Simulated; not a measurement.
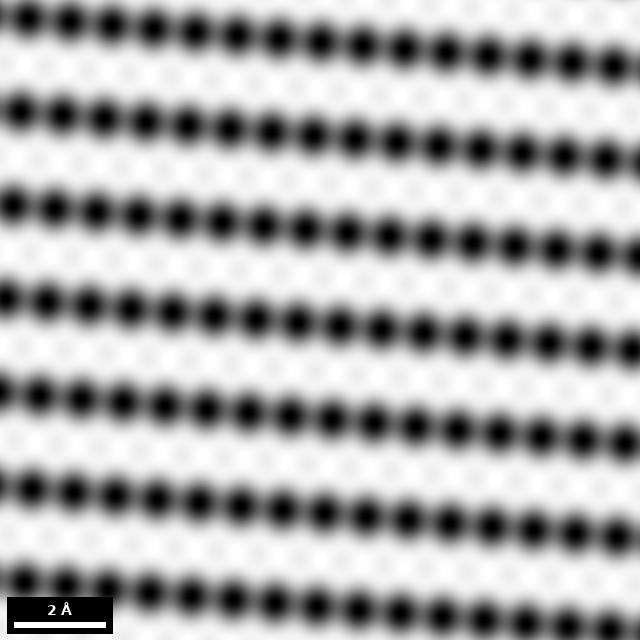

Phase-contrast TEM-like image of Ag (Fm-3m, No. 225). Simulated in the weak-phase-object approximation with neutral-atom potentials: 300 kV, Cs = 20 µm, defocus −75 Å (negative is underfocus), defocus spread 15 Å, aperture 1.36 1/Å. Model: the end point of a relaxation with the program, DFT r2SCAN, scalar-relativistic, plane waves, PAW; the starting structure was generated, so it need not be a known form of this composition.

```yaml
crystal:
  lattice:
    - [4.10388, 0.00000, 0.00000]
    - [0.00000, 4.10388, 0.00000]
    - [0.00000, 0.00000, 4.10388]
  atoms:
    - { symbol: Ag, position: [0.00000, 0.00000, 0.00000] }
    - { symbol: Ag, position: [0.00000, 0.50000, 0.50000] }
    - { symbol: Ag, position: [0.50000, 0.00000, 0.50000] }
    - { symbol: Ag, position: [0.50000, 0.50000, 0.00000] }
```

> Which beam direction gives this image, [211], [110], [210] or [221]? (Directions equivalent by symmetry count as one.)

[210]. The projected cells are 1.45 × 2.37 Å, 90° for [211]; 2.51 × 2.51 Å, 109° for [110]; 0.92 × 2.05 Å, 90° for [210]; 0.97 × 1.53 Å, 108° for [221], and the image repeats as the [210] one does.

The r2SCAN cell relaxation behind this took 29 s of wall time on one thread (processor not recorded). The program was a development build.
